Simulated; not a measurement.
**ZrIr: single-point calculation**

The run: single-point calculation of ZrIr (Pm-3m, 2 atoms in the cell). Method and program: DFT PBEsol, scalar-relativistic, plane waves, PAW, no spin polarisation.

Figures and captions count atoms from 1; the log counts them from 0 in places.

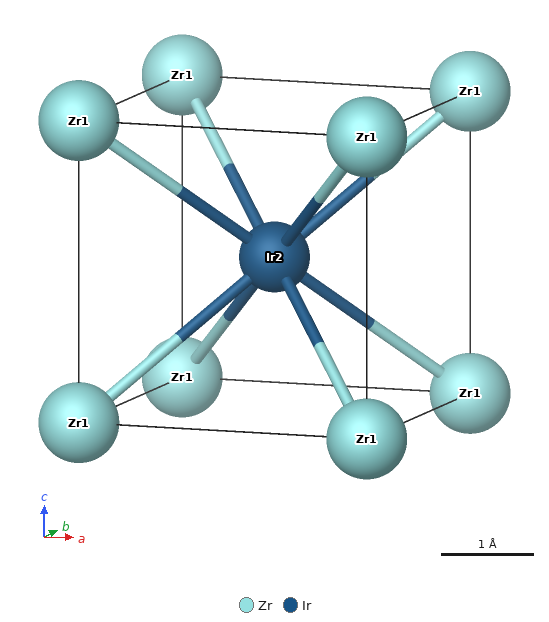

The input geometry (ball-and-stick view of the cell of the calculation, seen slightly off an axis; atoms are numbered from 1 in the order of the input). Near neighbours in the crystal (not all of them lie inside the picture): Zr has 8 Ir at 2.88 Å; Ir has 8 Zr at 2.88 Å.

### Input file
```yaml
crystal:
  lattice:
    - [3.329021106, 0.0, 0.0]
    - [0.0, 3.329021106, 0.0]
    - [0.0, 0.0, 3.329021106]
  atoms:
    - { symbol: Zr, position: [0.0, 0.0, 0.0] }
    - { symbol: Ir, position: [0.5, 0.5, 0.5] }
basis:
  ecutwfc: 420
  ecutrho_ratio: 4
kpoints:
  mp_grid: { grid: [10, 10, 10] }
hamiltonian:
  xc: pbesol
scf:
  occupations: { method: gaussian, width: 0.05 }
output:
  forces: true
  stress: true
  eigenvalues: true
```

### Output
```
Engine: dft, aarch64-unknown-linux-gnu
Pseudopotentials: kind: paw
Pseudopotential: Zr, paw, valence charge 12, recommended cutoff 420 eV (normal), Zr.paw
Pseudopotential: Ir, paw, valence charge 17, recommended cutoff 420 eV (normal), Ir.paw
Functional definition: PBEsol
  exchange = pbesol_x
  correlation = pbesol_c
Crystal: 2 atoms, lattice volume = 36.893 Å³
Basis set: ecut = 420 eV, 739 PW (Γ), exchange–correlation on 48×48×48 points (8 copies of the dense FFT grid, shifted against one another)
Bands: 19, of which v1, the nominal top of the filled ones, is band 15 counted from 1 (14 counted from 0)
Symmetry: 48 space group operations
Space group: Pm-3m (ITA 221), of the structure as read, at distance tolerance 3.3e-5 Å
k-points: 56 of 1000
Non-local potential: Zr, projectors of the file, l = 0: 3, l = 1: 2, l = 2: 2, l = 3: 2
Non-local potential: Ir, projectors of the file, l = 0: 3, l = 1: 2, l = 2: 2, l = 3: 1
PAW form: soft (Blöchl's): semilocal exchange-correlation on the pseudo side does not see the compensation charge
PAW frozen core: Zr, regenerated for the run's functional, and the local potential with it (the file was generated under x = pbe(κ = 0.804, μ = 0.2195149727645171), c = pbe(β = 0.06672455060314922))
PAW frozen core: Ir, regenerated for the run's functional, and the local potential with it (the file was generated under x = pbe(κ = 0.804, μ = 0.2195149727645171), c = pbe(β = 0.06672455060314922))
PAW one-centre angular grid: Zr, 590 points (default); XC on 64 Gauss nodes
PAW one-centre angular grid: Ir, 590 points (default); XC on 64 Gauss nodes
Initial density: superposition of atomic densities (neutral atoms: chi_scale 0, normalization atom), corrected by the library's trained network
Initial wavefunctions: pseudopotential atomic-orbital guess
Functional: x = pbesol(κ = 0.804, μ = 0.12345679012345678), c = pbesol(β = 0.046)
SCF iter   1: F=—  HF=-15929.129944 eV  |F-HF|=—  |Δ(HF+E_count)|=         —  Δρ=5.41e-3  dr2=4.40e-3  ethr=1.77e-3  ⟨swp⟩=4.1  Hψ=4229  notcnv=0
preconditioner: auto → none  [metal: Δε(μ)=0.048 eV  Ē_g=5.377 eV  σ=0.050 eV  W_gap=0.42  n_scr=6 (ndim 8)  ℏωp=22.0 eV  f_vac=0.000  D(μ)=3.38/eV (n_scr^D=32)  sad-step TF]
SCF iter   2: F=—  HF=-15929.129983 eV  |F-HF|=—  |Δ(HF+E_count)|=   3.93e-5  Δρ=3.05e-3  dr2=1.48e-3  ethr=1.52e-5  ⟨swp⟩=2.3  Hψ=1774  notcnv=0
SCF iter   3: F=—  HF=-15929.129690 eV  |F-HF|=—  |Δ(HF+E_count)|=   2.93e-4  Δρ=1.49e-4  dr2=4.37e-6  ethr=5.10e-6  ⟨swp⟩=2.1  Hψ=1388  notcnv=0
SCF iter   4: F=—  HF=-15929.129680 eV  |F-HF|=—  |Δ(HF+E_count)|=   9.62e-6  Δρ=3.08e-5  dr2=2.21e-7  ethr=1.51e-8  ⟨swp⟩=2.5  Hψ=1879  notcnv=0
iter 5 did not close the SCF: its close was put off for the readings that it lacked (scf_convergence_deferred on its scf_iter line)
SCF iter   5: F=-15929.129680 eV  HF=-15929.129680 eV  |F-HF|=4.25e-9  |Δ(HF+E_count)|=   4.25e-8  Δρ=4.78e-6  dr2=5.60e-9  ethr=7.63e-10  ⟨swp⟩=2.0  Hψ=1746  notcnv=0
SCF iter   6: F=-15929.129680 eV  HF=-15929.129680 eV  |F-HF|=1.09e-11  |Δ(HF+E_count)|=   1.54e-9  Δρ=9.52e-7  dr2=7.33e-11  ethr=1.93e-11  ⟨swp⟩=2.9  Hψ=3303  notcnv=0
SCF 1 converged in 6 iterations: F = -15929.129680 eV  dr2 = 7.33e-11
  greatest PAW one-centre occupation: 1.000 electrons in one spin orbital (limit 2), on the Ir atom at site 1 (counted from 0), in its partial waves of l = 0
SCF converged after 6 iterations
Free energy (F): -15929.129680 eV
Harris-Foulkes:  -15929.129680 eV  (|F-HF|=1.09e-11)
Internal energy: -15929.125559 eV  (E = F + TS)
E sigma→0 (E₀):  -15929.127620 eV
Entropy (-TS):   -0.004121 eV (-2.060 meV/atom)
Fermi energy:    18.740859 eV
--- Per-component energies (eV) ---
  E_band       = -241.484014
  E_kinetic    = 954.294871
  E_local      = -1975.436778  (includes V_loc(G=0)·N_el)
  E_nonlocal   = 157.618345
  E_hartree    = 713.806399
  E_xc         = -426.429703
  E_vxc        = -489.305976  (∫ρ·V_xc dr)
  E_paw        = -11988.742028  (= ΣΔE_a)
  E_vpaw       = -316.267321  (= ΣTr[D̂ρ^β])
  E_aug_tail   = 0.000079  (compensation charges beyond the density's cutoff)
  E_ewald      = -3364.667750
  E_core_change = 0.431005  (= ΣΔE_core)
  E_smearing   = -0.004121  (= −TS)
  E_closure    = 0.000000  (closes the sum)
  Σ components = -15929.129680   (vs F -15929.129680, Δ=0.00e0)
--- Forces (eV/Å), atoms counted from 1 ---
  atom   1  Zr    -0.00000000     0.00000000     0.00000000
  atom   2  Ir     0.00000000     0.00000000     0.00000000
  max |Σ_I F_I| component: 4.80e-29 eV/Å
--- Stress (GPa, compression-positive) ---
      -10.369812       0.000000       0.000000
       -0.000000     -10.369812       0.000000
        0.000000       0.000000     -10.369812
  P = ⅓ Tr σ = -10.3698 GPa (-103.698 kbar)
--- Band table (eV; the first three rows and the last of 56) ---
  k-point 0: bands = ["-73.4667", "-30.5898", "-30.3090", "-30.3090", "-30.3090", "-8.4664", "-8.4664", "-8.4664", "10.5778", "13.4495", "13.4495", "16.3583", "16.3583", "16.3583", "19.9873", "19.9873", "22.8772", "22.8772", "22.8772"]
  k-point 1: bands = ["-73.4666", "-30.6012", "-30.3085", "-30.3085", "-30.2982", "-8.5075", "-8.4647", "-8.4647", "10.7779", "13.5391", "13.5955", "16.3355", "16.3355", "16.4111", "19.7679", "20.0597", "22.1890", "22.1890", "22.7503"]
  k-point 2: bands = ["-73.4664", "-30.6283", "-30.3075", "-30.3075", "-30.2729", "-8.6135", "-8.4602", "-8.4602", "11.3503", "13.7988", "13.9835", "16.2849", "16.2849", "16.5577", "19.1867", "20.1630", "21.0685", "21.0685", "22.4162"]
  k-point 55: bands = ["-73.4637", "-30.4983", "-30.3442", "-30.3442", "-30.3442", "-8.7822", "-8.7822", "-8.7822", "15.2037", "15.2037", "15.2037", "16.2962", "16.2962", "16.2962", "18.0813", "18.0813", "21.3683", "23.1620", "23.1620"]
```

### Results in brief

- outcome: converged
- space group (tolerance 0.01 Å): Pm-3m (221)
- electrons treated: 29
- free energy: −15929.1297 eV
- Fermi energy: 18.741 eV
- gap on the k-point mesh: none (metallic)
- pressure: −10.37 GPa
- largest force (length of the vector): under 0.001 eV/Å
- hardware: 4 threads of an Arm (aarch64) CPU, shared host
- wall time: 1.1 s (CPU time 3.4 s)
- peak memory: 0.34 GiB

### Remarks

Spin–orbit coupling is left out, which matters for Ir. The cell is under a tension of 10.4 GPa at this level, so it is not at its equilibrium volume.
